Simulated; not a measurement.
# AlCu: what the fields show

The calculation's input:

```
crystal:
  lattice:
    - [0.0, 2.7812349256, 2.7812349256]
    - [2.7812349256, 0.0, 2.7812349256]
    - [2.7812349256, 2.7812349256, 0.0]
  atoms:
    - { symbol: Al, position: [0.0, 0.0, 0.0] }
    - { symbol: Cu, position: [0.25, 0.25, 0.25] }
basis:
  ecutwfc: 420
kpoints:
  mp_grid: { grid: [18, 18, 18] }
hamiltonian:
  xc: pbe
scf:
  occupations: { method: gaussian, width: 0.1 }
output:
  forces: true
  stress: true
  eigenvalues: true
  write_density: true
  write_potential: true
  elf: true
  volumetric_format: npy
relax:
  adjacent_minimum: "off"
  f_tol: 0.01
  max_steps: 80
  cell: { stress_tol: 0.05 }
```

Command:

```sh
dft run input.yaml --threads 1 --pin off --max-ram 2560MiB --backend cpu --events-out ev --progress --plain --runs-dir out
```

Below, planes, directions and counts refer to the conventional cell (a = 5.55 Å, b = 5.55 Å, c = 5.55 Å, α = 90.00°, β = 90.00°, γ = 90.00°).

The fields are those of the relaxed geometry.

Space group F-43m; a structure generated by program, which may or may not match a known phase; computed without spin polarisation.

Theory: DFT PBE, scalar-relativistic, plane waves, PAW.

The density is the valence pseudo-density of a PAW calculation; it isn't the true density close to the nuclei.

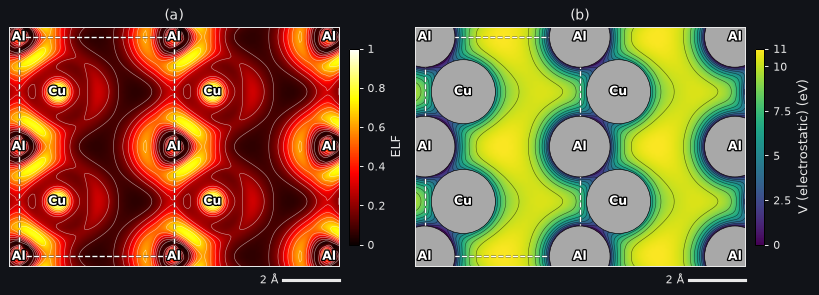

Figure 1. (a) ELF; (b) electrostatic potential energy of an electron on the (110) plane of the conventional cell. Grey discs cover the atomic cores in the potential map.

> What does the map show?

The plane passes through Al and Cu nuclei. Al–Cu (2.40 Å): the ELF is about 0.55 at the midpoint. The features right at Cu lie inside the PAW spheres, where the map follows smoothed inner orbitals and isn't to be read closely. Outside the cores the potential energy rises away from the atoms and is highest about 2.4 Å from the nearest atoms; its zero is arbitrary.

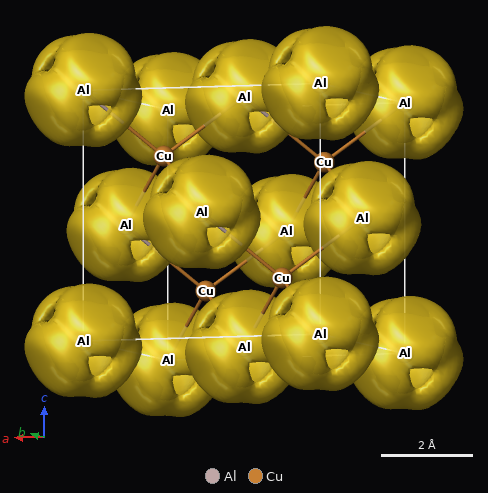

Figure 2. Isosurface of the electron localisation function at 0.55 (yellow), seen at an oblique angle. Core shells and regions of very low density are left out. Sticks mark near contacts.

> Identify the bonds, lone pairs and shells in this picture.

The surface consists of four regions wrapped around Al (the valence shell of each), counted in one cell of 8 atoms. Any copies at cell faces, edges or corners count once.

> Does the calculation make it a metal, or give it a gap?

It has no gap at the Fermi level at this level of theory.

Run time: the PBE cell relaxation behind this (2 atoms in its input) took 45 s (wall time) on one thread of Intel Xeon Platinum 8488C (Sapphire Rapids), with a peak memory of 0.52 GiB. The host was shared, so the time is rough. The program was a development build.
